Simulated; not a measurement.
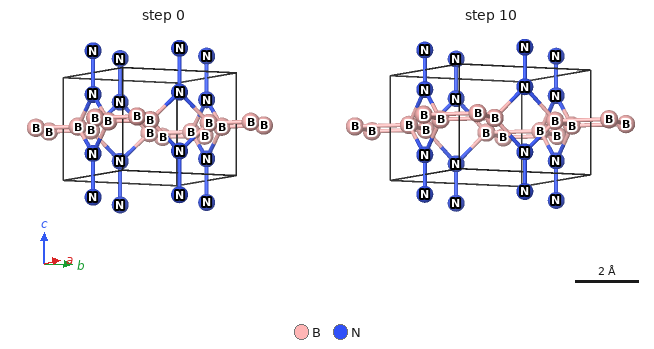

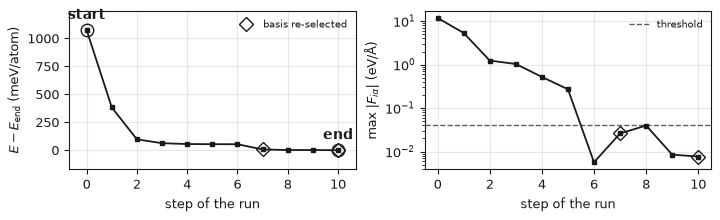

First and last geometry of a relaxation of solid BN (a generated structure, set up in P4/mmm) (coarse preliminary run), with the history of the run. Style: ball-and-stick. Shown: the cell of the calculation, from a free direction.

Computed with DFT PBE, scalar-relativistic, plane waves, PAW.

Input
```yaml
crystal:
  lattice:
    - [4.12211198, 0.0, 0.0]
    - [0.0, 4.12211198, 0.0]
    - [0.0, 0.0, 3.31776234]
  atoms:
    - { symbol: B, position: [0.24225281, 0.0, 0.5] }
    - { symbol: B, position: [0.75774719, 0.0, 0.5] }
    - { symbol: B, position: [0.0, 0.24225281, 0.5] }
    - { symbol: B, position: [0.0, 0.75774719, 0.5] }
    - { symbol: "N", position: [0.5, 0.0, 0.78742072] }
    - { symbol: "N", position: [0.0, 0.5, 0.78742072] }
    - { symbol: "N", position: [0.5, 0.0, 0.21257928] }
    - { symbol: "N", position: [0.0, 0.5, 0.21257928] }
basis:
  ecutwfc: 420
kpoints:
  mp_grid: { grid: [4, 4, 6] }
hamiltonian:
  xc: pbe
scf:
  occupations: { method: gaussian, width: 0.1 }
  lower_state_search: "off"
output:
  forces: true
  stress: true
  eigenvalues: true
relax:
  adjacent_minimum: "off"
  f_tol: 0.04
  max_steps: 70
  cell: { stress_tol: 0.4 }
```

Launched with:
```bash
dft run input.yaml --threads 1 --pin off --max-ram 2560MiB --backend cpu --events-out ev --progress --plain --runs-dir out
```

Q: Read the history and describe the run.

A: It converged. The energy falls by 1076 meV per atom in 8 accepted moves (10 points after the start). The largest force component goes from 12 to 0.0076 eV/Å. Pressure: 82.91 GPa at the start and −0.08 GPa at the end. At 2 points the geometry stayed and the basis and grid were re-selected for the new cell (energy shift of 46.6 meV per atom at most each time). The largest moves relative to the cell, 0.13 Å, are those of B1, B2, B3 and B4. B1 goes along +a. Largest moves by element: B 0.13 Å, N 0.08 Å. The drawn cell changes as follows: a = b 4.122 → 4.771 Å (+15.8 %), c 3.318 → 3.383 Å (+2.0 %); the volume changes by +36.6 %. Some distances before and after: B1–B2 1.997 → 2.573 Å, B1–B3 1.412 → 1.820 Å, N5–N7 1.411 → 1.276 Å, B1–N5 1.428 → 1.522 Å. Among the angles between lasting bonds that change: B1–N7–B2 96.2° → 92.4°, N5–B1–N7 83.8° → 87.6°. The space group stays P4/mmm (No. 123).

Limits of the set-up: the k-point mesh may be coarse for a cell with partly filled bands.

Run time: the PBE cell relaxation behind this (8 atoms in its input) took 80 s of wall time on one thread of Intel Xeon at 2.5 GHz (Skylake/Cascade Lake), with a peak memory of 0.36 GiB. The host was shared, so the time is rough. The program was a development build.
